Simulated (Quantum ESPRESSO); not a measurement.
# FeO (Wuestite): the choice of functional

Aim: see how far moments and order energies of FeO (Wuestite) move with the functional, and what each rung costs.

Method: LDA; plane waves with GBRV 1.5 LDA potentials, no spin-orbit coupling (settings of the first rung), in Quantum ESPRESSO 7.5.

**1. The structure**

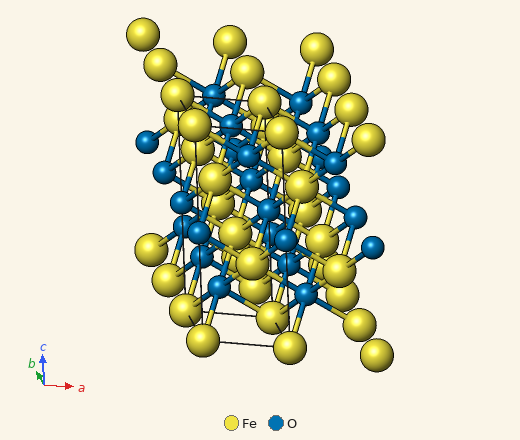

The cell as given, slightly off an axis (iron yellow, oxygen blue). 2×3×1 cells are drawn. This picture shows the conventional cell, with its axes. Bonds to atoms that aren't drawn are left out. Some periodic images of atoms are drawn too.

The cell comes from the Crystallography Open Database.

**2. Rung 1, start ferro +**

The input, pw.in:

```
&CONTROL
  calculation = 'scf'
  prefix = 'pwscf'
  outdir = './tmp'
  pseudo_dir = './pseudo'
  disk_io = 'nowf'
  tprnfor = .true.
  tstress = .true.
/
&SYSTEM
  ibrav = 0
  nat = 2
  ntyp = 2
  ecutwfc = 40
  ecutrho = 480
  nbnd = 20
  occupations = 'smearing'
  smearing = 'fd'
  degauss = 0.00734986
  nspin = 2
  starting_magnetization(1) = 0.25
  starting_magnetization(2) = 0
/
&ELECTRONS
  conv_thr = 4d-09
  electron_maxstep = 150
  mixing_beta = 0.3
  diagonalization = 'paro'
/
ATOMIC_SPECIES
Fe     55.8450 fe_lda_v1.5.uspp.F.UPF
O      15.9990 o_lda_v1.2.uspp.F.UPF
CELL_PARAMETERS bohr
   2.8701555377    1.6570850723    4.7613110177
  -2.8701555377    1.6570850723    4.7613110177
   0.0000000000   -3.3141701445    4.7613110177
ATOMIC_POSITIONS crystal
Fe      0.0000000000    0.0000000000    0.0000000000
O       0.5000000000    0.5000000000    0.5000000000
K_POINTS automatic
8 8 8 0 0 0
```

Started as:

```
$ OMP_NUM_THREADS=1 mpirun -n 2 pw.x -nk 2 -in pw.in > pw.out
```

Log:

```text
Program PWSCF v.7.5 starts

     Message from routine setup:
     using ibrav=0 with symmetry is DISCOURAGED, use correct ibrav instead

     K-points division:     npool     =       2
     Subspace diagonalization in iterative solution of the eigenvalue problem:

     bravais-lattice index     =            0
     lattice parameter (alat)  =       5.8012  a.u.
     unit-cell volume          =     135.8714 (a.u.)^3
     number of atoms/cell      =            2
     number of atomic types    =            2
     number of electrons       =        22.00
     number of Kohn-Sham states=           20
     kinetic-energy cutoff     =      40.0000  Ry
     charge density cutoff     =     480.0000  Ry
     scf convergence threshold =      4.0E-09
     mixing beta               =       0.3000
     number of iterations used =            8  plain     mixing
     Exchange-correlation= SLA  PZ   NOGX NOGC
                           (   1   1   0   0   0   0   0)

     celldm(1)=   5.801190  celldm(2)=   0.000000  celldm(3)=   0.000000
     celldm(4)=   0.000000  celldm(5)=   0.000000  celldm(6)=   0.000000

     crystal axes: (cart. coord. in units of alat)
               a(1) = (   0.494753   0.285646   0.820747 )
               a(2) = (  -0.494753   0.285646   0.820747 )
               a(3) = (   0.000000  -0.571291   0.820747 )

     reciprocal axes: (cart. coord. in units 2 pi/alat)
               b(1) = (  1.010606  0.583473  0.406134 )
               b(2) = ( -1.010606  0.583473  0.406134 )
               b(3) = (  0.000000 -1.166947  0.406134 )

     PseudoPot. # 1 for Fe read from file:
     fe_lda_v1.5.uspp.F.UPF
     Pseudo is Ultrasoft + core correction, Zval = 16.0

     PseudoPot. # 2 for O  read from file:
     o_lda_v1.2.uspp.F.UPF
     Pseudo is Ultrasoft + core correction, Zval =  6.0

     atomic species   valence    mass     pseudopotential
     Fe               16.00    55.84500     Fe( 1.00)
     O                 6.00    15.99900     O ( 1.00)

     Starting magnetic structure
     atomic species   magnetization
     Fe              0.250
     O               0.000

     12 Sym. Ops., with inversion, found

   Cartesian axes

     site n.     atom                  positions (alat units)
         1        Fe     tau(   1) = (   0.0000000   0.0000000   0.0000000  )
         2        O      tau(   2) = (   0.0000000   0.0000000   1.2311209  )

     number of k points=    65  Fermi-Dirac smearing, width (Ry)=  0.0073
                       cart. coord. in units 2pi/alat
        k(    1) = (   0.0000000   0.0000000   0.0000000), wk =   0.0019531
        k(    2) = (   0.0000000  -0.1458683   0.0507667), wk =   0.0117188
        k(    3) = (   0.0000000  -0.2917367   0.1015335), wk =   0.0117188
        k(    4) = (   0.0000000  -0.4376050   0.1523002), wk =   0.0117188
        k(    5) = (   0.0000000   0.5834734  -0.2030670), wk =   0.0058594
        [... 60 further k-points ...]

     Dense  grid:    24087 G-vectors     FFT dimensions: (  45,  45,  45)

     Smooth grid:     4645 G-vectors     FFT dimensions: (  24,  24,  24)

     Check: negative core charge=   -0.000020
     Generating pointlists ...
     new r_m :   0.2902 (alat units)  1.6832 (a.u.) for type    1
     new r_m :   0.2902 (alat units)  1.6832 (a.u.) for type    2

     Initial potential from superposition of free atoms

     starting charge      21.0000, renormalised to      22.0000
     Starting wfcs are   17 randomized atomic wfcs +    3 random wfcs

     Self-consistent Calculation

     iteration #  1     ecut=    40.00 Ry     beta= 0.30
     ParO style diagonalization
     ethr =  1.00E-02,  avg # of iterations =  5.3

     total energy              =    -282.40460699 Ry
     estimated scf accuracy    <       0.64557541 Ry

     total magnetization       =     4.07 Bohr mag/cell
     absolute magnetization    =     4.07 Bohr mag/cell

     iteration #  2     ecut=    40.00 Ry     beta= 0.30
     ParO style diagonalization
     ethr =  2.93E-03,  avg # of iterations =  3.4

     total energy              =    -282.53994965 Ry
     estimated scf accuracy    <       0.12128945 Ry

     total magnetization       =     3.74 Bohr mag/cell
     absolute magnetization    =     3.74 Bohr mag/cell

     [... further iterations left out ...]

     iteration #  9     ecut=    40.00 Ry     beta= 0.30
     ParO style diagonalization
     ethr =  1.12E-09,  avg # of iterations =  2.9

     total energy              =    -282.56414594 Ry
     estimated scf accuracy    <       0.00000001 Ry

     total magnetization       =     3.99 Bohr mag/cell
     absolute magnetization    =     4.00 Bohr mag/cell

     iteration # 10     ecut=    40.00 Ry     beta= 0.30
     ParO style diagonalization
     ethr =  4.91E-11,  avg # of iterations =  3.6

     Magnetic moment per site  (integrated on atomic sphere of radius R)
     atom   1 (R=0.290)  charge= 13.5502  magn=  3.4267
     atom   2 (R=0.290)  charge=  5.8008  magn=  0.3361

     End of self-consistent calculation

     Number of k-points >= 100: set verbosity='high' to print the bands.

     the Fermi energy is    13.9167 ev

!    total energy              =    -282.56414595 Ry
     estimated scf accuracy    <          4.5E-10 Ry
     smearing contrib. (-TS)   =      -0.00365497 Ry
     internal energy E=F+TS    =    -282.56049098 Ry

     The total energy is F=E-TS. E is the sum of the following terms:
     one-electron contribution =    -137.38227280 Ry
     hartree contribution      =      80.58484322 Ry
     xc contribution           =     -36.07265695 Ry
     ewald contribution        =    -189.69040444 Ry

     total magnetization       =     3.99 Bohr mag/cell
     absolute magnetization    =     4.00 Bohr mag/cell

     convergence has been achieved in  10 iterations

     Forces acting on atoms (cartesian axes, Ry/au):

     atom    1 type  1   force =    -0.00000000   -0.00000000    0.00000000
     atom    2 type  2   force =     0.00000000    0.00000000   -0.00000000

     Total force =     0.000000     Total SCF correction =     0.000000

     Computing stress (Cartesian axis) and pressure

          total   stress  (Ry/bohr**3)                   (kbar)     P=     -160.48
  -0.00106643  -0.00000000  -0.00000000         -156.88       -0.00       -0.00
  -0.00000000  -0.00106643   0.00000000           -0.00     -156.88        0.00
  -0.00000000   0.00000000  -0.00113983           -0.00        0.00     -167.67

=------------------------------------------------------------------------------=
   JOB DONE.
=------------------------------------------------------------------------------=
```

Wall time 34 s (2 MPI ranks of Arm Neoverse N1, shared host); peak memory 0.22 GiB.

Spin moment in the atom's sphere by atom:

| atom | spin moment in the atom's sphere (μB) |
| --- | --- |
| Fe1 | 3.43 |
| O2 | 0.34 |

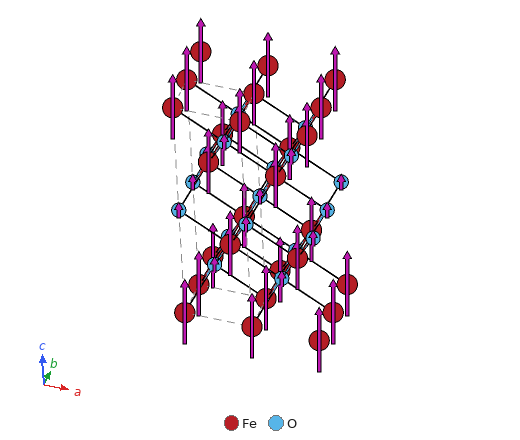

Spin moment in the atom's sphere as arrows, the longest 3.43 μB. Up and down stand for the sign. Arrows give size and sign along the axis of quantisation, drawn up and down the page. Each arrow also spans its atom, so small moments look longer than they are. Bonds to atoms that aren't drawn are left out. 2×2×1 conventional cells are drawn. Some periodic images of atoms are drawn too.

This step gave:

```yaml
magnetization: 3.994 μB
final_state: ferromagnetic
```

**3. Rung 1, start antiferro q=(0,1/2,1/2) +-**

The wavevector q is in fractions of the reciprocal vectors of the crystal's primitive cell, as the cells of these inputs are built from it; moments change sign between cells as cos(2π q·R).

The input, pw.in:

```
&CONTROL
  calculation = 'scf'
  prefix = 'pwscf'
  outdir = './tmp'
  pseudo_dir = './pseudo'
  disk_io = 'nowf'
  tprnfor = .true.
  tstress = .true.
/
&SYSTEM
  ibrav = 0
  nat = 4
  ntyp = 3
  ecutwfc = 40
  ecutrho = 480
  nbnd = 31
  occupations = 'smearing'
  smearing = 'fd'
  degauss = 0.00734986
  nspin = 2
  starting_magnetization(1) = 0.25
  starting_magnetization(2) = -0.25
  starting_magnetization(3) = 0
/
&ELECTRONS
  conv_thr = 8d-09
  electron_maxstep = 150
  mixing_beta = 0.3
  diagonalization = 'paro'
/
ATOMIC_SPECIES
Fe1    55.8450 fe_lda_v1.5.uspp.F.UPF
Fe2    55.8450 fe_lda_v1.5.uspp.F.UPF
O      15.9990 o_lda_v1.2.uspp.F.UPF
CELL_PARAMETERS bohr
   2.8701555377    1.6570850723    4.7613110177
  -5.7403110754    3.3141701446    9.5226220354
  -2.8701555377   -1.6570850721    9.5226220354
ATOMIC_POSITIONS crystal
Fe1     0.0000000000    0.0000000000    0.0000000000
Fe2     0.0000000000    0.5000000000    0.0000000000
O       0.5000000000    0.0000000000    0.5000000000
O       0.5000000000    0.5000000000    0.5000000000
K_POINTS automatic
8 4 8 0 0 0
```

Log:

```text
     [... lines left out ...]
Program PWSCF v.7.5 starts
     [... lines left out ...]
     number of atoms/cell      =            4
     [... lines left out ...]
     number of electrons       =        44.00
     number of Kohn-Sham states=           31
     kinetic-energy cutoff     =      40.0000  Ry
     charge density cutoff     =     480.0000  Ry
     scf convergence threshold =      8.0E-09
     [... lines left out ...]
      4 Sym. Ops., with inversion, found
     [... lines left out ...]
     number of k points=    86  Fermi-Dirac smearing, width (Ry)=  0.0073
     [... lines left out ...]
     iteration # 12     ecut=    40.00 Ry     beta= 0.30
     [... lines left out ...]
     Magnetic moment per site  (integrated on atomic sphere of radius R)
     atom   1 (R=0.290)  charge= 13.5641  magn=  3.3219
     atom   2 (R=0.290)  charge= 13.5643  magn= -3.3218
     atom   3 (R=0.290)  charge=  5.7963  magn= -0.1104
     atom   4 (R=0.290)  charge=  5.7963  magn=  0.1104
     [... lines left out ...]
     the Fermi energy is    14.0362 ev
!    total energy              =    -565.09572099 Ry
     estimated scf accuracy    <          7.7E-09 Ry
     smearing contrib. (-TS)   =      -0.01439375 Ry
     [... lines left out ...]
     total magnetization       =     0.00 Bohr mag/cell
     absolute magnetization    =     7.36 Bohr mag/cell
     convergence has been achieved in  12 iterations
     [... lines left out ...]
     Total force =     0.000000     Total SCF correction =     0.000000
     [... lines left out ...]
          total   stress  (Ry/bohr**3)                   (kbar)     P=     -145.35
     [... lines left out ...]
```

Elapsed: 4.8 min, on 2 MPI ranks; peak memory 0.41 GiB.

Spin moment in the atom's sphere by atom:

| atom | spin moment in the atom's sphere (μB) |
| --- | --- |
| Fe1 | 3.32 |
| Fe2 | -3.32 |
| O3 | -0.11 |
| O4 | 0.11 |

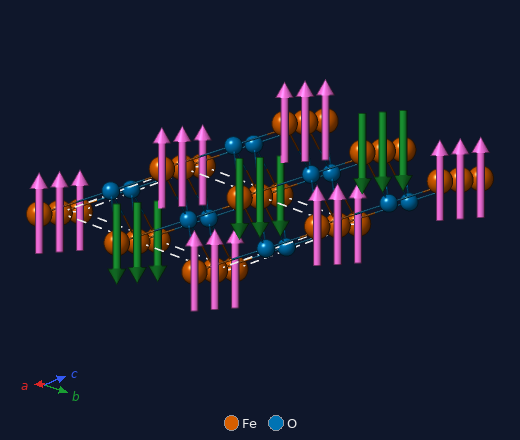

Spin moment in the atom's sphere as arrows, the longest 3.32 μB. Up and down stand for the sign. Arrows give size and sign along the axis of quantisation, drawn up and down the page. The two directions have two colours. Bonds to atoms that aren't drawn are left out. 2×1×2 cells are drawn. Some periodic images of atoms are drawn too.

This step gave:

```
magnetization : 0 μB
final state   : antiferromagnetic
```

**4. Rung 2, start ferro +**

The input, pw.in:

```
&CONTROL
  calculation = 'scf'
  prefix = 'pwscf'
  outdir = './tmp'
  pseudo_dir = './pseudo'
  disk_io = 'nowf'
  tprnfor = .true.
  tstress = .true.
/
&SYSTEM
  ibrav = 0
  nat = 2
  ntyp = 2
  ecutwfc = 40
  ecutrho = 480
  nbnd = 20
  occupations = 'smearing'
  smearing = 'fd'
  degauss = 0.00734986
  nspin = 2
  starting_magnetization(1) = 0.25
  starting_magnetization(2) = 0
/
&ELECTRONS
  conv_thr = 4d-09
  electron_maxstep = 150
  mixing_beta = 0.3
  diagonalization = 'paro'
/
ATOMIC_SPECIES
Fe     55.8450 fe_pbesol_v1.5.uspp.F.UPF
O      15.9990 o_pbesol_v1.2.uspp.F.UPF
CELL_PARAMETERS bohr
   2.8701555377    1.6570850723    4.7613110177
  -2.8701555377    1.6570850723    4.7613110177
   0.0000000000   -3.3141701445    4.7613110177
ATOMIC_POSITIONS crystal
Fe      0.0000000000    0.0000000000    0.0000000000
O       0.5000000000    0.5000000000    0.5000000000
K_POINTS automatic
8 8 8 0 0 0
```

Log:

```text
     [... lines left out ...]
Program PWSCF v.7.5 starts
     [... lines left out ...]
     number of atoms/cell      =            2
     [... lines left out ...]
     number of electrons       =        22.00
     number of Kohn-Sham states=           20
     kinetic-energy cutoff     =      40.0000  Ry
     charge density cutoff     =     480.0000  Ry
     scf convergence threshold =      4.0E-09
     [... lines left out ...]
     12 Sym. Ops., with inversion, found
     [... lines left out ...]
     number of k points=    65  Fermi-Dirac smearing, width (Ry)=  0.0073
     [... lines left out ...]
     iteration # 10     ecut=    40.00 Ry     beta= 0.30
     [... lines left out ...]
     Magnetic moment per site  (integrated on atomic sphere of radius R)
     atom   1 (R=0.290)  charge= 13.5400  magn=  3.4557
     atom   2 (R=0.290)  charge=  5.8144  magn=  0.3220
     [... lines left out ...]
     the Fermi energy is    14.2725 ev
!    total energy              =    -282.40809940 Ry
     estimated scf accuracy    <          1.0E-09 Ry
     smearing contrib. (-TS)   =      -0.00345415 Ry
     [... lines left out ...]
     total magnetization       =     4.00 Bohr mag/cell
     absolute magnetization    =     4.01 Bohr mag/cell
     convergence has been achieved in  10 iterations
     [... lines left out ...]
     Total force =     0.000000     Total SCF correction =     0.000000
     [... lines left out ...]
          total   stress  (Ry/bohr**3)                   (kbar)     P=      -90.10
     [... lines left out ...]
```

Run time: 37 s. Hardware: 2 MPI ranks; peak memory 0.22 GiB; 74 s of CPU time.

Numbers from this step:

* magnetization: 4.002 μB
* final state: ferromagnetic
* largest moment: 3.456 μB

**5. Rung 2, start antiferro q=(0,1/2,1/2) +-**

The input, pw.in:

```
&CONTROL
  calculation = 'scf'
  prefix = 'pwscf'
  outdir = './tmp'
  pseudo_dir = './pseudo'
  disk_io = 'nowf'
  tprnfor = .true.
  tstress = .true.
/
&SYSTEM
  ibrav = 0
  nat = 4
  ntyp = 3
  ecutwfc = 40
  ecutrho = 480
  nbnd = 31
  occupations = 'smearing'
  smearing = 'fd'
  degauss = 0.00734986
  nspin = 2
  starting_magnetization(1) = 0.25
  starting_magnetization(2) = -0.25
  starting_magnetization(3) = 0
/
&ELECTRONS
  conv_thr = 8d-09
  electron_maxstep = 150
  mixing_beta = 0.3
  diagonalization = 'paro'
/
ATOMIC_SPECIES
Fe1    55.8450 fe_pbesol_v1.5.uspp.F.UPF
Fe2    55.8450 fe_pbesol_v1.5.uspp.F.UPF
O      15.9990 o_pbesol_v1.2.uspp.F.UPF
CELL_PARAMETERS bohr
   2.8701555377    1.6570850723    4.7613110177
  -5.7403110754    3.3141701446    9.5226220354
  -2.8701555377   -1.6570850721    9.5226220354
ATOMIC_POSITIONS crystal
Fe1     0.0000000000    0.0000000000    0.0000000000
Fe2     0.0000000000    0.5000000000    0.0000000000
O       0.5000000000    0.0000000000    0.5000000000
O       0.5000000000    0.5000000000    0.5000000000
K_POINTS automatic
8 4 8 0 0 0
```

Log:

```text
     [... lines left out ...]
Program PWSCF v.7.5 starts
     [... lines left out ...]
     number of atoms/cell      =            4
     [... lines left out ...]
     number of electrons       =        44.00
     number of Kohn-Sham states=           31
     kinetic-energy cutoff     =      40.0000  Ry
     charge density cutoff     =     480.0000  Ry
     scf convergence threshold =      8.0E-09
     [... lines left out ...]
      4 Sym. Ops., with inversion, found
     [... lines left out ...]
     number of k points=    86  Fermi-Dirac smearing, width (Ry)=  0.0073
     [... lines left out ...]
     iteration # 13     ecut=    40.00 Ry     beta= 0.30
     [... lines left out ...]
     Magnetic moment per site  (integrated on atomic sphere of radius R)
     atom   1 (R=0.290)  charge= 13.5539  magn=  3.3639
     atom   2 (R=0.290)  charge= 13.5540  magn= -3.3639
     atom   3 (R=0.290)  charge=  5.8111  magn= -0.1060
     atom   4 (R=0.290)  charge=  5.8110  magn=  0.1060
     [... lines left out ...]
     the Fermi energy is    14.3863 ev
!    total energy              =    -564.78288384 Ry
     estimated scf accuracy    <          1.9E-09 Ry
     smearing contrib. (-TS)   =      -0.01396165 Ry
     [... lines left out ...]
     total magnetization       =     0.00 Bohr mag/cell
     absolute magnetization    =     7.45 Bohr mag/cell
     convergence has been achieved in  13 iterations
     [... lines left out ...]
     Total force =     0.000000     Total SCF correction =     0.000000
     [... lines left out ...]
          total   stress  (Ry/bohr**3)                   (kbar)     P=      -71.22
     [... lines left out ...]
```

Elapsed: 5.4 min, on 2 MPI ranks; peak memory 0.42 GiB; 11 min of CPU time.

This step gave:

```yaml
magnetization: 0 μB
final_state: antiferromagnetic
largest_moment: 3.364 μB
```

**6. Rung 3, start ferro +**

The input, pw.in:

```
&CONTROL
  calculation = 'scf'
  prefix = 'pwscf'
  outdir = './tmp'
  pseudo_dir = './pseudo'
  disk_io = 'nowf'
  tprnfor = .true.
  tstress = .true.
/
&SYSTEM
  ibrav = 0
  nat = 2
  ntyp = 2
  ecutwfc = 40
  ecutrho = 480
  nbnd = 20
  occupations = 'smearing'
  smearing = 'fd'
  degauss = 0.00734986
  nspin = 2
  starting_magnetization(1) = 0.25
  starting_magnetization(2) = 0
/
&ELECTRONS
  conv_thr = 4d-09
  electron_maxstep = 150
  mixing_beta = 0.3
  diagonalization = 'paro'
/
ATOMIC_SPECIES
Fe     55.8450 fe_pbe_v1.5.uspp.F.UPF
O      15.9990 o_pbe_v1.2.uspp.F.UPF
CELL_PARAMETERS bohr
   2.8701555377    1.6570850723    4.7613110177
  -2.8701555377    1.6570850723    4.7613110177
   0.0000000000   -3.3141701445    4.7613110177
ATOMIC_POSITIONS crystal
Fe      0.0000000000    0.0000000000    0.0000000000
O       0.5000000000    0.5000000000    0.5000000000
K_POINTS automatic
8 8 8 0 0 0
```

Log:

```text
     [... lines left out ...]
Program PWSCF v.7.5 starts
     [... lines left out ...]
     number of atoms/cell      =            2
     [... lines left out ...]
     number of electrons       =        22.00
     number of Kohn-Sham states=           20
     kinetic-energy cutoff     =      40.0000  Ry
     charge density cutoff     =     480.0000  Ry
     scf convergence threshold =      4.0E-09
     [... lines left out ...]
     12 Sym. Ops., with inversion, found
     [... lines left out ...]
     number of k points=    65  Fermi-Dirac smearing, width (Ry)=  0.0073
     [... lines left out ...]
     iteration # 10     ecut=    40.00 Ry     beta= 0.30
     [... lines left out ...]
     Magnetic moment per site  (integrated on atomic sphere of radius R)
     atom   1 (R=0.290)  charge= 13.5468  magn=  3.4621
     atom   2 (R=0.290)  charge=  5.8392  magn=  0.3194
     [... lines left out ...]
     the Fermi energy is    14.4129 ev
!    total energy              =    -282.62955051 Ry
     estimated scf accuracy    <          9.7E-10 Ry
     smearing contrib. (-TS)   =      -0.00348289 Ry
     [... lines left out ...]
     total magnetization       =     4.00 Bohr mag/cell
     absolute magnetization    =     4.02 Bohr mag/cell
     convergence has been achieved in  10 iterations
     [... lines left out ...]
     Total force =     0.000000     Total SCF correction =     0.000000
     [... lines left out ...]
          total   stress  (Ry/bohr**3)                   (kbar)     P=       -7.44
     [... lines left out ...]
```

Wall time 39 s (2 MPI ranks); peak memory 0.22 GiB.

This step gave:

| Quantity | Value |
| --- | --- |
| magnetization | 4.001 μB |
| final state | ferromagnetic |
| largest moment | 3.462 μB |

(Continued in part 2 of 3.)

[Logs and program files are shortened in this print: banners, set-up blocks, solver, clock and traceback lines can be left out without a mark of their own.]

[Logs are printed without paths, hosts, clocks, repeated set-up lines and the standing remarks that a program may print on its own settings, such as how far it seeks lower states.]

[Hosts, paths, dates, database ids (printed as entryN), source tags and the programs' standing remarks are cut or masked in the printed files.]

[Where a cell is said to come from a database of computed structures, the database is the Materials Project.]
